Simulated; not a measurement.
# Geometry relaxation of Cd (part 2 of 2)

The same run, continued: Cd (2 atoms in the cell); DFT, PBE, PAW with the program's default frozen-core files, scalar-relativistic, no spin polarisation; cutoff 420 eV, 15×15×8 k-mesh, Fermi–Dirac smearing of 0.1 eV. The structure was built on a prototype by a generator; it need not be a known phase. Its volume is 0.80 times that of the source entry. It belongs to a series of runs on one base structure; here: hcp relaxed under pressure, PAW files.

Geometry of the input (Å; fractional positions):
```
2.9617  0.0000  0.0000
-1.4809  2.5649  0.0000
0.0000  0.0000  4.7980
Cd 0.3333  0.6667  0.2500
Cd 0.6667  0.3333  0.7500
```

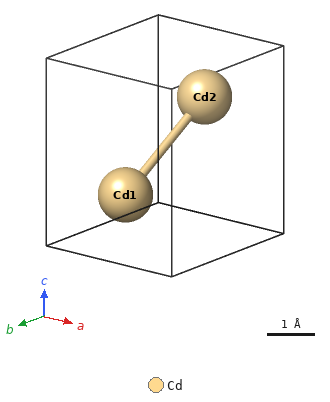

Fig. 1: The geometry at step 3 of the log (ball-and-stick view of the cell of the calculation, seen at an oblique angle; atoms are numbered from 1 in the order of the input).

The program's output, continued:
```
SCF iter   1: F=—  HF=-16508.495285 eV  |F-HF|=—  |Δ(HF+E_count)|=         —  Δρ=1.14e-4  dr2=4.05e-6  ethr=2.82e-8  ⟨swp⟩=2.5  Hψ=15558  notcnv=0
preconditioner: auto → Kerker (q_TF=auto, 2.774 Å⁻¹)  [metal: Δε(μ)=0.036 eV  Ē_g=14.271 eV  σ=0.100 eV  W_gap=0.09  n_scr=10 (ndim 8)  ℏωp=30.2 eV  f_vac=0.000  D(μ)=0.50/eV (n_scr^D=2)]
SCF iter   2: F=—  HF=-16508.495294 eV  |F-HF|=—  |Δ(HF+E_count)|=   8.46e-6  Δρ=8.04e-5  dr2=2.12e-6  ethr=1.01e-8  ⟨swp⟩=1.0  Hψ=3240  notcnv=0
SCF iter   3: F=-16508.495294 eV  HF=-16508.495294 eV  |F-HF|=1.55e-8  |Δ(HF+E_count)|=   1.54e-7  Δρ=9.41e-6  dr2=2.62e-8  ethr=9.35e-11  ⟨swp⟩=6.4  Hψ=19210  notcnv=0
SCF 5 converged in 3 iterations: F = -16508.495294 eV  dr2 = 2.62e-8
relax step   5: F+E_penalty+E_count = -16508.49529379 eV  Δ(F+E_penalty+E_count) = -7.539e-4 eV  max|allowed force component| = 7.401e-17 eV/Å  Δτ_max = 0.0000 Å  P = +17.999 GPa  Ω = 36.204 Å³  energy of the carried Pulay correction = +1.248e-4 eV  (3 SCF iters, dr2 threshold 3.74e-8 eV, accepted)
Initial wavefunctions: pseudopotential atomic-orbital guess (no wavefunctions were taken with the density)
iter 1 solved again at ethr=9.12e-10 eV; its pass at ethr=3.10e-3 eV (dr2=3.65e-7 eV) is discarded
SCF iter   1: F=—  HF=-16508.495155 eV  |F-HF|=—  |Δ(HF+E_count)|=         —  Δρ=2.69e-5  dr2=6.06e-8  ethr=9.12e-10  ⟨swp⟩=3.8  Hψ=21387  notcnv=0
SCF iter   2: F=—  HF=-16508.495163 eV  |F-HF|=—  |Δ(HF+E_count)|=   8.19e-6  Δρ=1.36e-5  dr2=1.92e-8  ethr=1.52e-10  ⟨swp⟩=2.7  Hψ=6529  notcnv=0
SCF iter   3: F=—  HF=-16508.495163 eV  |F-HF|=—  |Δ(HF+E_count)|=   8.36e-9  Δρ=3.50e-6  dr2=2.45e-9  ethr=4.81e-11  ⟨swp⟩=2.2  Hψ=3969  notcnv=0
SCF iter   4: F=—  HF=-16508.495163 eV  |F-HF|=—  |Δ(HF+E_count)|=  1.42e-10  Δρ=6.33e-7  dr2=1.56e-10  ethr=6.12e-12  ⟨swp⟩=2.6  Hψ=4762  notcnv=0
SCF iter   5: F=-16508.495163 eV  HF=-16508.495163 eV  |F-HF|=1.09e-11  |Δ(HF+E_count)|=  2.91e-11  Δρ=1.35e-7  dr2=5.15e-12  ethr=1.00e-12  ⟨swp⟩=4.0  Hψ=13963  notcnv=0
SCF 6 converged in 5 iterations: F = -16508.495163 eV  dr2 = 5.15e-12
relax step   6: F+E_penalty+E_count = -16508.49516350 eV  Δ(F+E_penalty+E_count) = +1.303e-4 eV  max|allowed force component| = 1.110e-16 eV/Å  Δτ_max = 0.0000 Å  P = +18.000 GPa  Ω = 36.204 Å³  stress off target by 2.35e-2 GPa  SCF on the basis re-selected at this cell (its energy is not comparable with the rows above)  (5 SCF iters)
basis re-selected at this cell: Δ(F+E_penalty+E_count) = +1.303e-4 eV, ΔP = +0.001 GPa vs the last step (what re-selecting the basis moved, of the pressure what is left beyond the Pulay correction that the steps carried, after the strain that the cell walked since its last selection, with what the two solves' SCF thresholds leave and, on support functions, any second-order correction that the steps lacked; it is no measure of the basis error at this ecutwfc). This SCF's stress stands 2.35e-2 GPa from its target on what of the cell is left free (relax.cell.stress_tol is 3.00e-2 GPa) and its largest allowed force component is 1.11e-16 eV/Å (relax.f_tol is 5.00e-3 eV/Å): within both
SCF converged after 5 iterations
Free energy (F): -16508.495163 eV
Harris-Foulkes:  -16508.495163 eV  (|F-HF|=1.09e-11)
Internal energy: -16508.478712 eV  (E = F + TS)
E sigma→0 (E₀):  -16508.486938 eV
Entropy (-TS):   -0.016452 eV (-8.226 meV/atom)
Fermi energy:    18.635110 eV
--- Per-component energies (eV) ---
  E_band       = -659.522419
  E_kinetic    = 1013.531309
  E_local      = -5245.857252  (includes V_loc(G=0)·N_el)
  E_nonlocal   = 63.575247
  E_hartree    = 2515.653872
  E_xc         = -357.034500
  E_vxc        = -448.217474  (∫ρ·V_xc dr)
  E_paw        = -8162.714108  (= ΣΔE_a)
  E_vpaw       = -1073.862090  (= ΣTr[D̂ρ^β])
  E_aug_tail   = 0.000030  (compensation charges beyond the density's cutoff)
  E_ewald      = -6335.633309
  E_smearing   = -0.016452  (= −TS)
  E_closure    = 0.000000  (closes the sum)
  Σ components = -16508.495163   (vs F -16508.495163, Δ=0.00e0)
--- Forces (eV/Å), atoms counted from 1 ---
  atom   1  Cd     0.00000000     0.00000000     0.00000000
  atom   2  Cd    -0.00000000    -0.00000000     0.00000000
  max |Σ_I F_I| component: 0.00e0 eV/Å
--- Stress (GPa, compression-positive) ---
       17.988526       0.000000       0.000000
        0.000000      17.988526       0.000000
        0.000000       0.000000      18.023509
  P = ⅓ Tr σ = 18.0002 GPa (180.002 kbar)
--- Band table (eV; the first three rows and the last of 135) ---
  k-point 0: bands = ["-85.1241", "-85.1167", "-46.2167", "-46.1454", "-46.1454", "-46.1371", "-46.1327", "-46.1327", "7.7458", "8.0249", "8.5706", "8.6443", "8.6443", "8.7898", "8.7898", "9.0066", "9.0066", "9.7000", "9.7000", "15.2027", "17.4048", "31.3775", "32.3782", "32.3782"]
  k-point 1: bands = ["-85.1238", "-85.1170", "-46.2137", "-46.1450", "-46.1450", "-46.1401", "-46.1332", "-46.1332", "7.7737", "8.1362", "8.5618", "8.6189", "8.6189", "8.7688", "8.7688", "9.0646", "9.0646", "9.6901", "9.6901", "14.1705", "18.6327", "31.2819", "32.4534", "32.4534"]
  k-point 2: bands = ["-85.1230", "-85.1178", "-46.2051", "-46.1488", "-46.1436", "-46.1436", "-46.1346", "-46.1346", "7.8534", "8.3128", "8.5819", "8.5819", "8.6963", "8.7150", "8.7150", "9.1942", "9.1942", "9.6550", "9.6550", "12.6767", "20.7105", "30.2973", "31.5416", "32.5576"]
  k-point 134: bands = ["-85.1150", "-85.1150", "-46.1985", "-46.1985", "-46.1812", "-46.1812", "-46.1524", "-46.1524", "8.1344", "8.1344", "8.5164", "8.5164", "8.8594", "8.8594", "9.0928", "9.0928", "9.7312", "9.7312", "18.7315", "18.7315", "19.9287", "19.9287", "20.0553", "20.0553"]
--- Relaxed structure (5 steps of the walk, 4 accepted, 1 SCFs on fresh bases) ---
  F+E_penalty+E_count = -16508.49516350 eV   max|allowed force component| = 1.110e-16 eV/Å   (the final SCF, on the basis selected at the relaxed cell)
  cell:  # Å, volume = 36.2043 Å³
    - [2.9492604828281044, 2.874596284403167e-11, 0.0]
    - [-1.4746302414389474, 2.554134500492325, 0.0]
    - [0.0, 0.0, 4.806219407608725]
  atoms:
    - { symbol: Cd, position: [0.33333333333333326, 0.6666666666666666, 0.25] }
    - { symbol: Cd, position: [0.6666666666666666, 0.33333333333333326, 0.75] }
```

File rho_z.tsv:
```
# z_ang	rho[e/angstrom^3]
# format = dft-planar-average/11
# lattice	2.949260483	0.000000000	0.000000000
# lattice	-1.474630241	2.554134500	0.000000000
# lattice	0.000000000	0.000000000	4.806219408
# sites	2
# site	48	-0.000000000	1.702756334	1.201554852
# site	48	1.474630241	0.851378167	3.604664556
0.000000	1.862991e-1
0.133506	1.991183e-1
0.267012	2.443273e-1
0.400518	3.489646e-1
0.534024	5.650225e-1
0.667530	9.445698e-1
0.801037	1.486240e0
0.934543	2.092745e0
1.068049	2.583042e0
1.201555	2.772767e0
1.335061	2.583042e0
1.468567	2.092745e0
1.602073	1.486240e0
1.735579	9.445698e-1
1.869085	5.650225e-1
2.002591	3.489646e-1
2.136098	2.443273e-1
2.269604	1.991183e-1
2.403110	1.862991e-1
2.536616	1.991183e-1
2.670122	2.443273e-1
2.803628	3.489646e-1
2.937134	5.650225e-1
3.070640	9.445698e-1
3.204146	1.486240e0
3.337652	2.092745e0
3.471158	2.583042e0
3.604665	2.772767e0
3.738171	2.583042e0
3.871677	2.092745e0
4.005183	1.486240e0
4.138689	9.445698e-1
4.272195	5.650225e-1
4.405701	3.489646e-1
4.539207	2.443273e-1
4.672713	1.991183e-1
```

File v_z.tsv:
```
# z_ang	v_es[eV]	v_tot[eV]
# format = dft-planar-average/11
# xc	pbe
# density_cutoff_ev	1680
# datasets	Cd=:simpson_from_first_knot:soft
# lattice	2.949260483	0.000000000	0.000000000
# lattice	-1.474630241	2.554134500	0.000000000
# lattice	0.000000000	0.000000000	4.806219408
# sites	2
# site	48	-0.000000000	1.702756334	1.201554852
# site	48	1.474630241	0.851378167	3.604664556
0.000000	1.758167e1	8.514448e0
0.133506	1.722615e1	8.015344e0
0.267012	1.607975e1	6.441469e0
0.400518	1.432186e1	3.975086e0
0.534024	1.237318e1	1.117247e0
0.667530	1.053553e1	-1.687563e0
0.801037	8.944741e0	-4.196590e0
0.934543	7.670284e0	-6.247464e0
1.068049	6.817866e0	-7.628029e0
1.201555	6.513366e0	-8.119880e0
1.335061	6.817866e0	-7.628029e0
1.468567	7.670284e0	-6.247464e0
1.602073	8.944741e0	-4.196590e0
1.735579	1.053553e1	-1.687563e0
1.869085	1.237318e1	1.117247e0
2.002591	1.432186e1	3.975086e0
2.136098	1.607975e1	6.441469e0
2.269604	1.722615e1	8.015344e0
2.403110	1.758167e1	8.514448e0
2.536616	1.722615e1	8.015344e0
2.670122	1.607975e1	6.441469e0
2.803628	1.432186e1	3.975086e0
2.937134	1.237318e1	1.117247e0
3.070640	1.053553e1	-1.687563e0
3.204146	8.944741e0	-4.196590e0
3.337652	7.670284e0	-6.247464e0
3.471158	6.817866e0	-7.628029e0
3.604665	6.513366e0	-8.119880e0
3.738171	6.817866e0	-7.628029e0
3.871677	7.670284e0	-6.247464e0
4.005183	8.944741e0	-4.196590e0
4.138689	1.053553e1	-1.687563e0
4.272195	1.237318e1	1.117247e0
4.405701	1.432186e1	3.975086e0
4.539207	1.607975e1	6.441469e0
4.672713	1.722615e1	8.015344e0
```

Trajectory as extended XYZ (Å, eV, eV/Å), 6 frames, from step=1 to step=6:
```
2
Lattice="2.9617 0.0000 0.0000 -1.4809 2.5649 0.0000 0.0000 0.0000 4.7980" Properties=species:S:1:pos:R:3:forces:R:3 step=1 energy=-16508.52182 pressure_GPa=17.12
Cd    0.0000    1.7100    1.1995    0.0000   0.0000   0.0000
Cd    1.4809    0.8550    3.5985    0.0000   0.0000   0.0000
2
Lattice="2.9411 0.0000 0.0000 -1.4705 2.5471 0.0000 0.0000 0.0000 4.7766" Properties=species:S:1:pos:R:3:forces:R:3 step=2 energy=-16508.44593 pressure_GPa=19.62 accepted=F
Cd    0.0000    1.6980    1.1942    0.0000   0.0000   0.0000
Cd    1.4705    0.8490    3.5825    0.0000   0.0000   0.0000
2
Lattice="2.9534 0.0000 0.0000 -1.4767 2.5577 0.0000 0.0000 0.0000 4.7932" Properties=species:S:1:pos:R:3:forces:R:3 step=3 energy=-16508.49552 pressure_GPa=18.00
Cd    0.0000    1.7051    1.1983    0.0000   0.0000   0.0000
Cd    1.4767    0.8526    3.5949    0.0000   0.0000   0.0000
2
Lattice="2.9523 0.0000 0.0000 -1.4761 2.5567 0.0000 0.0000 0.0000 4.7956" Properties=species:S:1:pos:R:3:forces:R:3 step=4 energy=-16508.49454 pressure_GPa=18.03
Cd    0.0000    1.7045    1.1989    0.0000   0.0000   0.0000
Cd    1.4761    0.8522    3.5967    0.0000   0.0000   0.0000
2
Lattice="2.9493 0.0000 0.0000 -1.4746 2.5541 0.0000 0.0000 0.0000 4.8062" Properties=species:S:1:pos:R:3:forces:R:3 step=5 energy=-16508.49529 pressure_GPa=18.00
Cd    0.0000    1.7028    1.2016    0.0000   0.0000   0.0000
Cd    1.4746    0.8514    3.6047    0.0000   0.0000   0.0000
2
Lattice="2.9493 0.0000 0.0000 -1.4746 2.5541 0.0000 0.0000 0.0000 4.8062" Properties=species:S:1:pos:R:3:forces:R:3 step=6 energy=-16508.49516 pressure_GPa=18.00
Cd    0.0000    1.7028    1.2016    0.0000   0.0000   0.0000
Cd    1.4746    0.8514    3.6047    0.0000   0.0000   0.0000
```

Summary:

```json
{"quantity": "outcome", "value": "converged"}
{"quantity": "space group (tolerance 0.01 Å)", "value": "P6₃/mmc (194)"}
{"quantity": "electrons treated", "value": "40"}
{"quantity": "free energy", "value": "−16508.4952 eV"}
{"quantity": "Fermi energy", "value": "18.635 eV"}
{"quantity": "pressure", "value": "18.00 GPa"}
{"quantity": "final volume", "value": "36.20 Å³"}
{"quantity": "largest force (length of the vector) at the end", "value": "under 0.001 eV/Å"}
{"quantity": "final cell", "value": "a = 2.949 Å, b = 2.949 Å, c = 4.806 Å, α = 90.00°, β = 90.00°, γ = 120.00°"}
{"quantity": "hardware", "value": "1 thread of Arm Neoverse V1, 24 GiB of memory available, shared host"}
{"quantity": "wall time", "value": "35 s"}
{"quantity": "peak memory", "value": "0.37 GiB"}
```

The cell was relaxed to the target pressure of the input; what is minimised is then the enthalpy E + pV.
